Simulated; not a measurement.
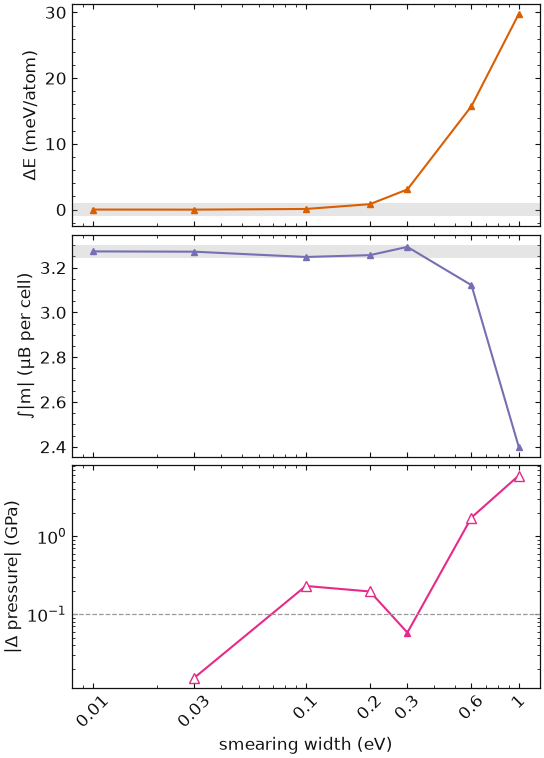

One cell, run at 7 values of the smearing width.
The run: Co (P6_3/mmc, 2 atoms in the cell), by the program, DFT, LDA (PW92), plane waves (420 eV) with PAW, scalar-relativistic; 15×15×8 k-mesh, collinear spins, Methfessel–Paxton smearing.
ΔE is the free energy less its value at the smallest setting, 0.01 eV.
Dashed lines or grey bands mark the tolerance: 1 meV/atom, 0.03 μB per cell and 0.1 GPa.
On logarithmic panels, open markers lie below the reference value and filled ones above.

Question: From which setting is the free energy converged to 1 meV/atom?

Answer: The free energy is within 1 meV/atom of the smallest setting's value from 0.2 eV down. It is off by +30 meV/atom at 1 eV, +16 meV/atom at 0.6 eV and +3.1 meV/atom at 0.3 eV.

Question: How does the absolute moment ∫|m| behave (tolerance 0.03 μB per cell)?

Answer: The absolute moment ∫|m| is within 0.03 μB per cell of the smallest setting's value from 0.3 eV down. It is 2.40 μB per cell at 1 eV, 3.12 μB per cell at 0.6 eV and 3.27 μB per cell at 0.01 eV.

Question: How does the pressure behave (tolerance 0.1 GPa)?

Answer: The pressure is within 0.1 GPa of the smallest setting's value from 0.03 eV down. The agreement at 0.3 eV is by chance. It is off by 6 GPa at 1 eV, 0.058 GPa at 0.3 eV and 0.23 GPa at 0.1 eV.

Cost: 7 timed runs behind this (inputs of 2 atoms) took 5.3 to 8.4 s of wall time each (median 6.2 s), on 2 threads of Arm Neoverse V1. Launch command: `dft run input.yaml --threads 2 --pin off --max-ram 5120MiB --backend cpu --events-out ev --progress --plain --runs-dir out`. The hosts were shared, and the program was a development build.
